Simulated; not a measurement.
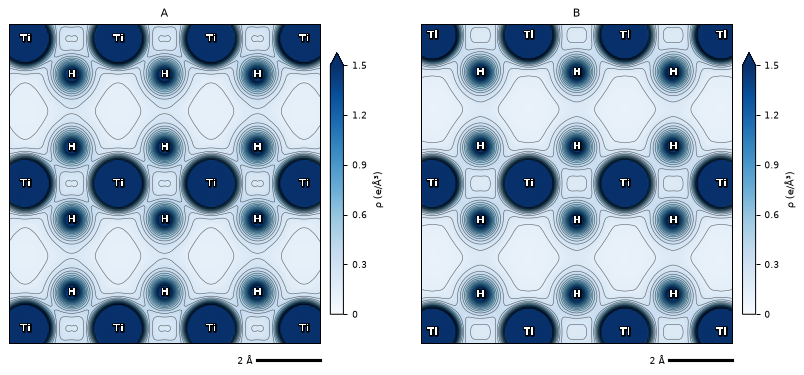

TiH. The valence electron density of two cells that differ in size and shape, on the (010) plane of each (indices in the axes of the calculation cell), at one length scale and on one colour scale; one has 10.0 and the other 11.0 Å³ an atom.

All numbers below come from DFT PBE, scalar-relativistic, plane waves, PAW.

The density is the valence pseudo-density of a PAW calculation; it isn't the true density close to the nuclei.

The larger cell:

```yaml
crystal:
  lattice:
    - [2.16099, -2.16203, 0.00000]
    - [2.16099, 2.16203, 0.00000]
    - [0.00000, 0.00000, 4.70710]
  atoms:
    - { symbol: Ti, position: [0.50000, 0.00000, 0.50000] }
    - { symbol: Ti, position: [0.00000, 0.50000, 0.00000] }
    - { symbol: H, position: [0.00000, 0.00000, 0.25000] }
    - { symbol: H, position: [0.00000, 0.00000, 0.75000] }
```

The smaller cell: a = 2.949 Å, b = 2.949 Å, c = 4.597 Å, α = 90.00°, β = 90.00°, γ = 90.06°.

Which is the denser cell? Describe the effect of the change.

Panel A is the smaller cell, by 9 % in volume. From the larger cell to the smaller, Ti–H goes from 1.93 to 1.87 Å, and the density at its midpoint from 0.43 to 0.5 e/Å³; the pressure goes from −10 to 0.0 GPa.

Wall time of the runs with 4 atoms in the input: PBE fixed-volume relaxation, 57 s; PBE single point, 2 min. They ran on one thread of Intel Xeon at 2.5 GHz (Skylake/Cascade Lake). The times give a sense of scale, and aren't a controlled comparison. The hosts were shared, so the times are rough. The program was a development build.
